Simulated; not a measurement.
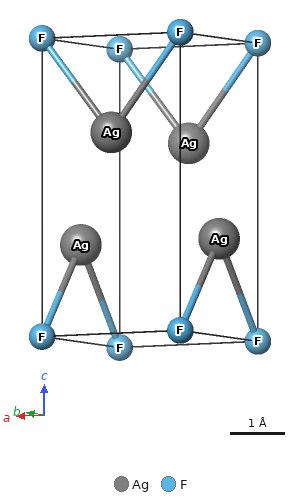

Normal modes of a crystal of Ag2F (a generated structure), space group P-4m2 (No. 115), at the zone centre. The picture is a ball-and-stick view of the cell of the calculation, seen from a free direction.

Method: DFT PBE, scalar-relativistic, plane waves, PAW.

Input file:
```yaml
crystal:
  lattice:
    - [2.9843099951, 0.0, 0.0]
    - [0.0, 2.9843099951, 0.0]
    - [0.0, 0.0, 5.6325920363]
  atoms:
    - { symbol: Ag, position: [0.5, 0.0, 0.6743198327] }
    - { symbol: Ag, position: [0.0, 0.5, 0.3256801673] }
    - { symbol: F, position: [0.0, 0.0, 0.0] }
basis:
  ecutwfc: 420
kpoints:
  mp_grid: { grid: [16, 16, 8] }
hamiltonian:
  xc: pbe
scf:
  occupations: { method: fermi_dirac, width: 0.15 }
output:
  eigenvalues: true
phonons:
  method: dfpt
  eigenvectors: true
```

Command:
```bash
dft run input.yaml --threads 1 --pin off --max-ram 2048MiB --backend cpu --events-out ev --progress --plain --runs-dir out
```

The frequencies depend somewhat on the k-mesh and the smearing.

Question: Which optical modes does it have, at what frequencies, and is it stable there?

Answer: The calculation's cell holds 3 atoms, so there are 6 optical modes, in 4 levels. The optical modes span 2E + A₁ + B₂. No level is unstable.

```
level  symmetry  frequency (cm⁻¹)                    activity
    1         E                67  infrared- and Raman-active
    2         E               131  infrared- and Raman-active
    3        A₁               174                Raman-active
    4        B₂               275  infrared- and Raman-active
```

In this calculation the crystal has no gap, so free carriers would screen its infrared response.

The displacement patterns (one member of each degenerate set):

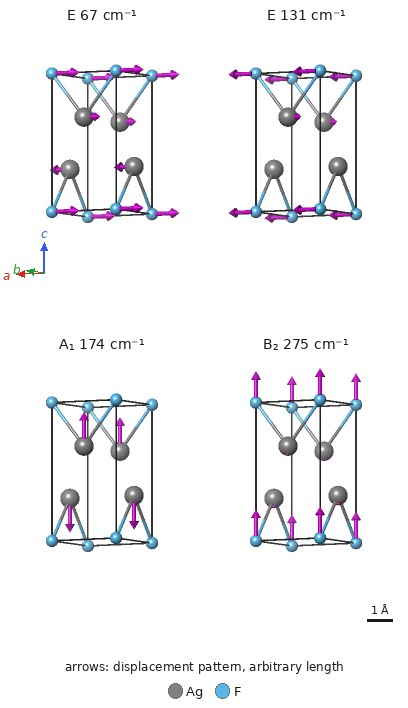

Timing: the PBE phonon run behind this took 3.7 min of wall time on one thread of Intel Xeon Platinum 8375C (Ice Lake), with a peak memory of 1.5 GiB. The host was shared with other jobs. The program was a development build.
